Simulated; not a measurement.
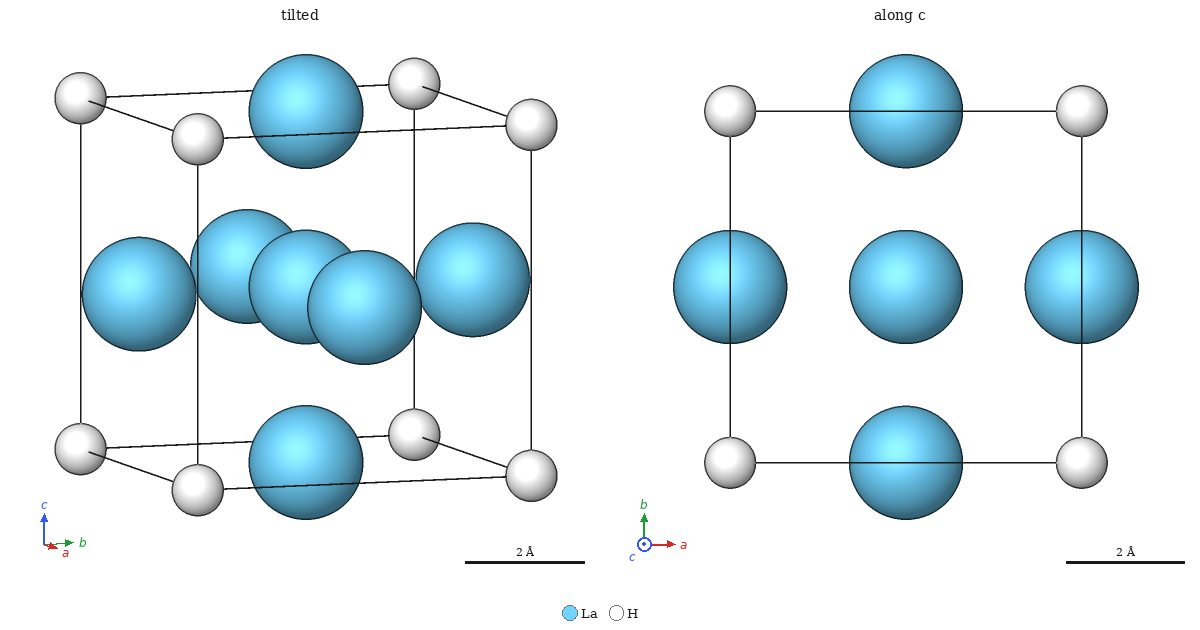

Structure drawing (spheres-only), viewed slightly off an axis and along the c axis. The parallelepiped is the conventional unit cell. Cell: a = 5.97 Å, b = 5.97 Å, c = 5.97 Å, α = 90.00°, β = 90.00°, γ = 90.00°.

The structure was taken from a structure type filled with these elements by a generator (whether the compound takes this form wasn't checked). Earlier steps of the study may have refined or changed the cell and positions. The program was used for an electronic-structure calculation on it.

### Explain the picture.

Its composition is La4H. Its lattice is primitive cubic, its space group Pm-3m (No. 221). Content of the cell: 4 La, 1 H (Z = 1).

Setup: DFT PBE, scalar-relativistic, plane waves, PAW; 420 eV cutoff, k-point mesh 6×6×6, Gaussian smearing of 0.1 eV, no spin polarisation.

### What is the band gap, if any?

No gap: in this calculation bands cross the Fermi level.

### Give the Bader charge of each element.

La -1.12 to +0.56 e; H -0.58 e.

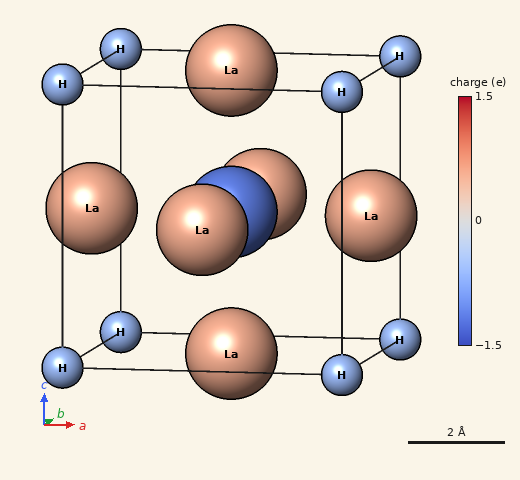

The atoms coloured by those charges. The run's cell of 5 atoms is drawn.

### Is this the optimised geometry for these settings?

Yes. All forces vanish to within 0.01 eV/Å. The pressure is 0.0 GPa, close to zero.

The PBE single point behind this (5 atoms in its input) needed 60 s (wall time) on one thread of Intel Xeon Platinum 8488C (Sapphire Rapids), with a peak memory of 0.66 GiB. Launch command: `dft run input.yaml --threads 1 --pin off --max-ram 2048MiB --backend cpu --events-out ev --progress --plain --runs-dir out`. The host was shared, so the time is rough. The program was a development build.
